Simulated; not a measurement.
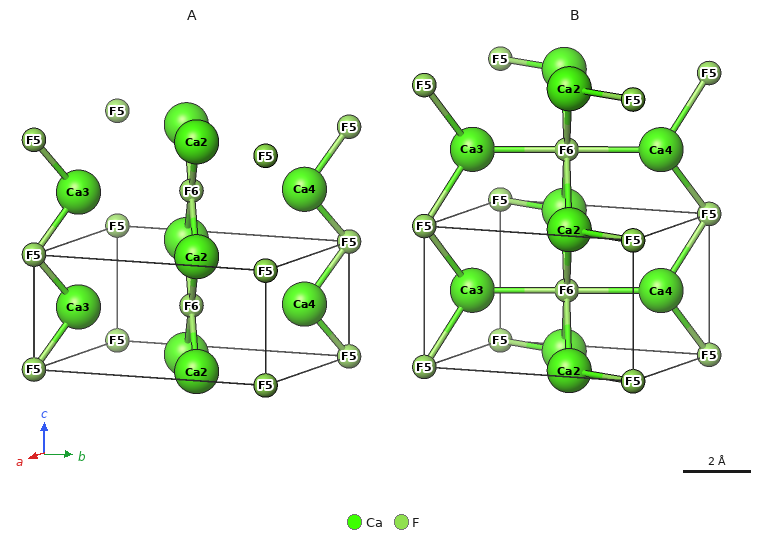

Two geometries of crystalline Ca₂F (built on the marcasite type) (coarse preliminary run), drawn at one scale. One is the start of a relaxation, the other its converged end. Style: ball-and-stick. Shown: the cell of the calculation, repeated 1 × 1 × 2 with one cell outlined, slightly off an axis.

The calculation used DFT r2SCAN, scalar-relativistic, plane waves, PAW. Settings: plane-wave cutoff 500 eV; k-point mesh 4 × 4 × 4; occupations gaussian; smearing width 0.1 eV; no spin polarisation; cell and atoms relaxed; force threshold 0.04 eV/Å; at most 70 steps.

Question: Which of the two is the end point?

Answer: Structure A is the relaxed one. Case: marcasite type (Pnnm, No. 58). After 10 accepted moves (11 points after the start) the energy has fallen by 3.046 eV per cell of the calculation. The largest force component goes from 2 to 0.027 eV/Å. Pressure: −1.15 GPa at the start and 0.12 GPa at the end. At 1 point the geometry stayed and the basis and grid were re-selected for the new cell (energy shift of 1.3 meV per cell of the calculation at most each time). The largest moves relative to the cell, 0.41 Å, are those of Ca atoms. F stays in place. The drawn cell changes as follows: a 5.619 → 6.162 Å (+9.7 %), b 6.858 → 7.609 Å (+11.0 %), c 4.281 → 3.489 Å (−18.5 %); the volume changes by −0.8 %. Near-neighbour distances that change, for instance: Ca–Ca 2.800 → 3.639 Å, Ca–Ca 4.281 → 3.489 Å, Ca–F 2.831 → 3.403 Å, Ca–F 2.847 → 2.413 Å. Among the angles between lasting bonds that change: Ca–F–Ca 82.5° → 87.4°, Ca–F–Ca 97.5° → 92.6°, F–Ca–F 97.5° → 92.6°. The space group stays Pnnm (No. 58).

Limits of the set-up: without a dispersion correction the spacing of layers or molecules that only dispersion holds together is unreliable.

The r2SCAN cell relaxation behind this (6 atoms in its input) needed 5 min of wall time on one thread of Arm Neoverse V1, with a peak memory of 0.79 GiB. The command was `dft run input.yaml --threads 1 --pin off --max-ram 3072MiB --backend cpu --events-out ev --progress --plain --runs-dir out`. The host was shared, and the program was a development build.
